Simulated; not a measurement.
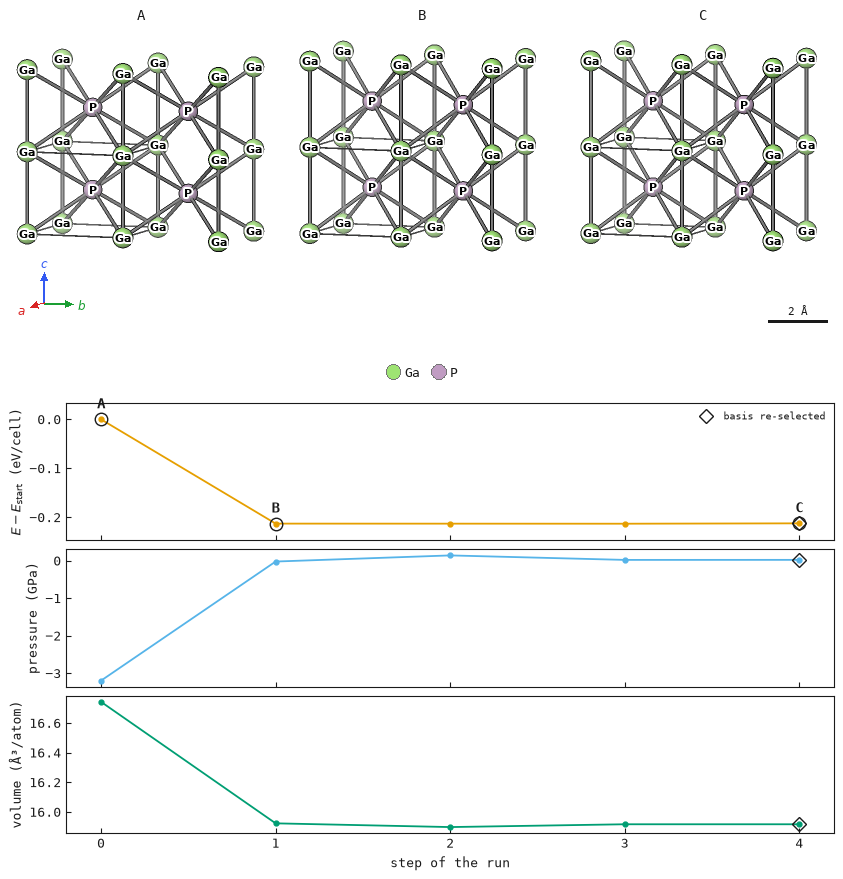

Frames of a relaxation of solid GaP (a generated structure, set up in P4/mmm), marked on the history of the run. The picture is a ball-and-stick view of the cell of the calculation, repeated 1 × 2 × 2 with one cell outlined, seen slightly off an axis.

The run lets cell and atoms move.

Method: Kohn-Sham DFT of a periodic cell, PBEsol0, built-in PAW.

The input:
```yaml
crystal:
  lattice:
    - [3.45666, 0.0, 0.0]
    - [0.0, 3.45666, 0.0]
    - [0.0, 0.0, 2.80256]
  atoms:
    - { symbol: Ga, position: [0.0, 0.0, 0.0] }
    - { symbol: P, position: [0.5, 0.5, 0.5] }
hamiltonian:
  xc: { exchange: pbesol, correlation: pbesol, exx: { coeff: 0.25 } }
  pseudopotentials: { kind: paw }
kpoints:
  mp_grid: { grid: [4, 4, 5] }
scf:
  occupations: { method: fermi_dirac, width: 0.05 }
output:
  forces: true
  stress: true
  eigenvalues: true
relax:
  f_tol: 0.01
  max_steps: 40
  cell: { stress_tol: 0.05 }
```

Q: What happens along the run?

A: After 3 accepted moves (4 points after the start) the energy has fallen by 0.212 eV per cell of the calculation. All forces vanish by symmetry, so only the cell relaxes. The pressure goes from −3.19 to 0.02 GPa. At 1 point the geometry stayed and the basis and grid were re-selected for the new cell (energy shift of 0.8 meV per cell of the calculation at most each time). No atom moves by more than 0.005 Å relative to the cell. The drawn cell changes as follows: a = b 3.457 → 3.288 Å (−4.9 %), c 2.803 → 2.944 Å (+5.1 %); the volume changes by −4.9 %. Near-neighbour distances that change, for instance: Ga–Ga 2.803 → 2.944 Å, Ga–P 2.817 → 2.752 Å. The space group stays P4/mmm (No. 123). Cost: 34 s on 1 × NVIDIA H100 80GB HBM3 with 2 threads of AMD EPYC 7R13 Processor (Zen 3) (shared host), peak memory 1.7 GiB. Energy changes below include the shifts from bases selected anew. From step 0 to 1: volume −4.9 %, energy −0.213 eV per cell of the calculation. From step 1 to 4: energy +0.6 meV per cell of the calculation.

```
step  E − E(0), meV/atom  pressure, GPa  volume, Å³/atom                      note
   0                0.00          -3.19           16.743                          
   1             -106.40          -0.02           15.923                          
   2             -106.44           0.14           15.898                          
   3             -106.50           0.02           15.917                          
   4             -106.12           0.02           15.917  same geometry, new basis
```

Limits of the set-up: the k-point mesh may be coarse for a cell with partly filled bands.
